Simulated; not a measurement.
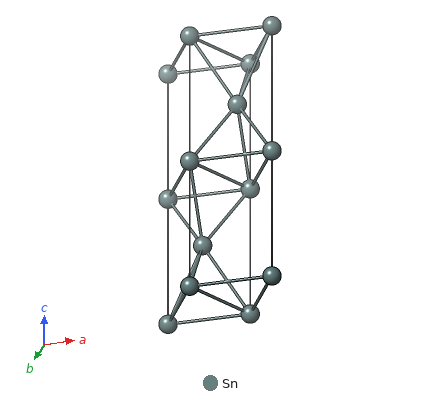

Sn (P6_3/mmc, No. 194): the input geometry of an electronic-structure calculation (not necessarily at equilibrium); the starting structure was generated, so it need not be a known form of this composition.

Space group P6_3/mmc (No. 194). a = 3.357 Å, b = 3.357 Å, c = 11.121 Å, α = 90.00°, β = 90.00°, γ = 120.00°
```tsv
atom	site	symmetry	x	y	z
Sn	2a	-3m.	0.0000	0.0000	0.0000
Sn	2c	-6m2	0.3333	0.6667	0.2500
```

Question: What will an iDPC-like image along [100] show? Simulated as the projected potential of neutral atoms (B = 0.5 Å²) blurred by a 1.16 Å probe, the thin-sample limit of integrated differential phase contrast. The display is stretched by a gamma of 0.65; percentages refer to the linear signal. Shot noise and the speckle of an amorphous layer were added.

Answer: The columns repeat on a rectangular net of 2.91 × 11.12 Å (plane group p2mg). All columns are alike (Sn). The shortest distance between visible columns is 2.91 Å in projection. Along the beam the structure repeats every 3.36 Å (by the cell; the image doesn't show it).

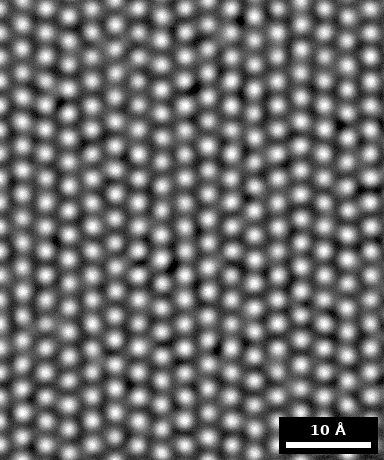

The simulated image.

The calculation behind this (4 atoms in its input) took 36 s (wall time) on one thread of Intel Xeon Platinum 8259CL (Skylake/Cascade Lake). Command: `dft run input.yaml --threads 1 --pin off --max-ram 3584MiB --backend cpu --events-out ev --progress --plain --runs-dir out`. The host was shared with other jobs. The program was a development build.
